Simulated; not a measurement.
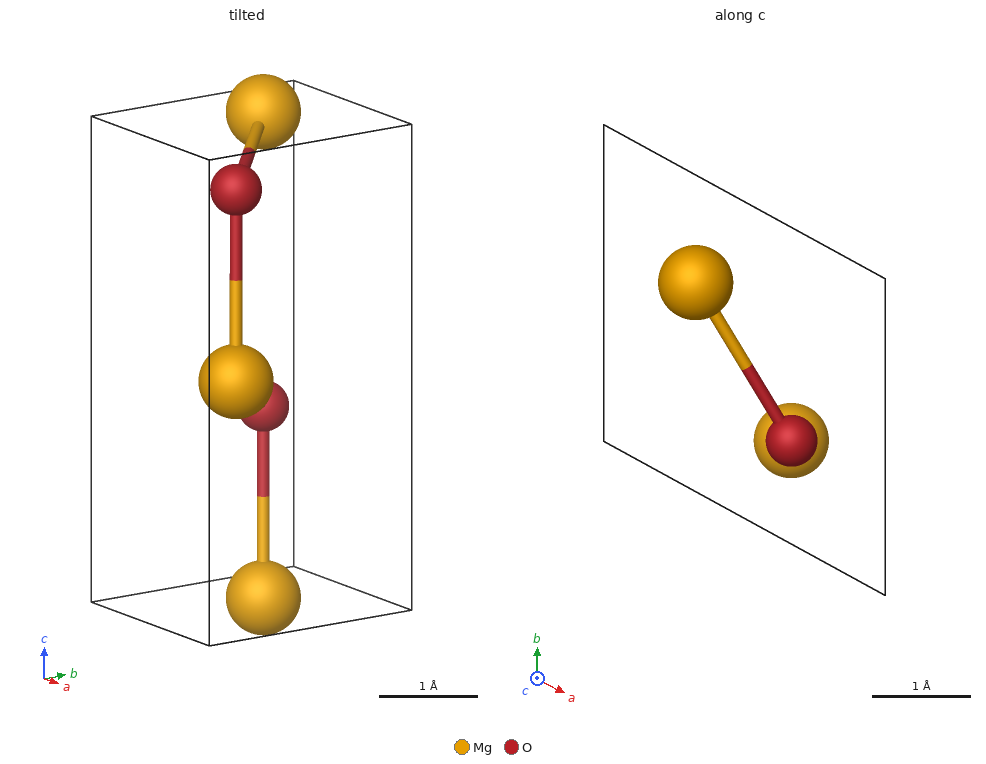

The image is a ball-and-stick drawing of a crystal, viewed slightly off an axis and along the c axis. The unit cell is drawn as a box.

MgO, a = 3.289 Å, b = 3.246 Å, c = 5.034 Å, α = 90.00°, β = 90.00°, γ = 118.71°. Strictly the space group is P2_1 (No. 4, within 0.01 Å). It is a distorted form of a primitive hexagonal structure, space group P6_3mc (No. 186) within 0.25 Å: wurtzite. The structure comes from a structure type filled with these elements by a generator (whether the compound takes this form wasn't checked). The cell was then strained or its atoms displaced on purpose. The program was used for an electronic-structure calculation on it.

This one geometry was computed with an electronic-structure code (DFT, plane waves, PAW) at three levels of theory: HSE06, r2SCAN and PBE. It was relaxed with r2SCAN and then strained.

> Which level gives the highest pressure at this volume, and what does that say about its equilibrium volume?

Highest: PBE (3.9 GPa), which points to the largest equilibrium volume. Lowest, with the smallest volume: HSE06 (0.0 GPa) and r2SCAN (0.0 GPa). Levels within 0.5 GPa of each other can't be told apart.

> How does the band gap change with the level of theory?

PBE: a gap of 3.55 eV, direct; r2SCAN: a gap of 4.22 eV, direct; HSE06: a gap of 5.16 eV, direct.

> Collect the results in a table.

| level | cutoff (eV) | k-mesh of the run's cell | gap (eV) | pressure (GPa) |
| --- | --- | --- | --- | --- |
| HSE06 | 420 | 6×6×4 | 5.16 | 0.0 |
| r2SCAN | 500 | 12×12×6 | 4.22 | 0.0 |
| PBE | 420 | 12×12×6 | 3.55 | 3.9 |

Gaps are taken on the k-mesh, the band path or extra points of each run.

Wall-clock times with 4 atoms in the input: PBE single point, 27 s; r2SCAN single point, 60 s; HSE06 single point, 1.9 min. They ran on 2 threads of Arm Neoverse N1. Launch command: `dft run input.yaml --threads 2 --pin off --max-ram 2211MiB --backend cpu --events-out ev --progress --plain --runs-dir out`. Each time covers all that its run computed. The hosts were shared, so the times are rough. The program was a development build.
